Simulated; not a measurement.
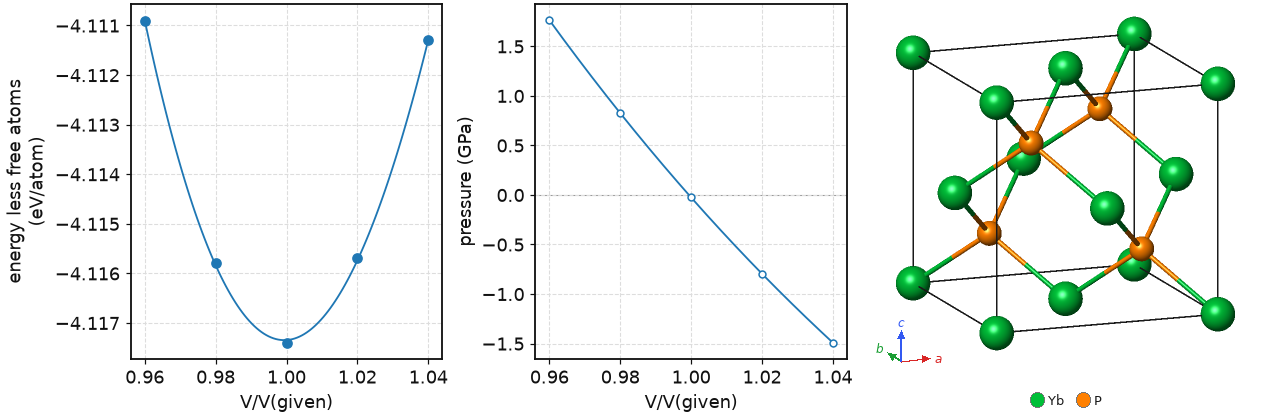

Computed with an electronic-structure code: periodic Kohn-Sham DFT of a crystal at fixed atoms, scaled to the stated factor times the given cell; pressure positive in compression, energy less spherical unpolarised free atoms. Level: PBE.

- method: all-electron LAPW
- relativity: scalar
- k mesh: 9×9×9
- occupations: Fermi–Dirac
- smearing width: 0.05 eV
- basis error target: 0.5 (meV/atom)
- nucleus: Gaussian

Cell as given: a = 4.446 Å, b = 4.446 Å, c = 4.446 Å, α = 60.00°, β = 60.00°, γ = 60.00°; 2 atoms.

**Figure.** Energy less free atoms and pressure against V/V(given) for YbP, space group F-43m (No. 216) (cell built by us, not taken from a database). The conventional cell is drawn beside the plot.

V(given) is 31.08 Å³/atom.

A third-order Birch–Murnaghan fit gives V0 = 31.06 Å³/atom, B0 = 40.3 GPa and B′ = 3.7. The energy less free atoms is −4.1109 eV/atom at V/V(given) 0.96 and −4.1113 eV/atom at 1.04; the lowest computed point is at V/V(given) 1.00 (−4.1174 eV/atom), and no other minimum shows among the points. The pressure falls from 1.764 GPa at V/V(given) 0.96 to −1.492 GPa at 1.04, and changes sign near 1.00.

Keep in mind: no spin-orbit coupling on heavy atoms; open f shell, the state may not be the lowest.

Cost: 5 timed runs behind this (inputs of 2 atoms) needed 29 to 40 s of wall time each (median 32 s), on one thread (processor not recorded). The program was a development build.
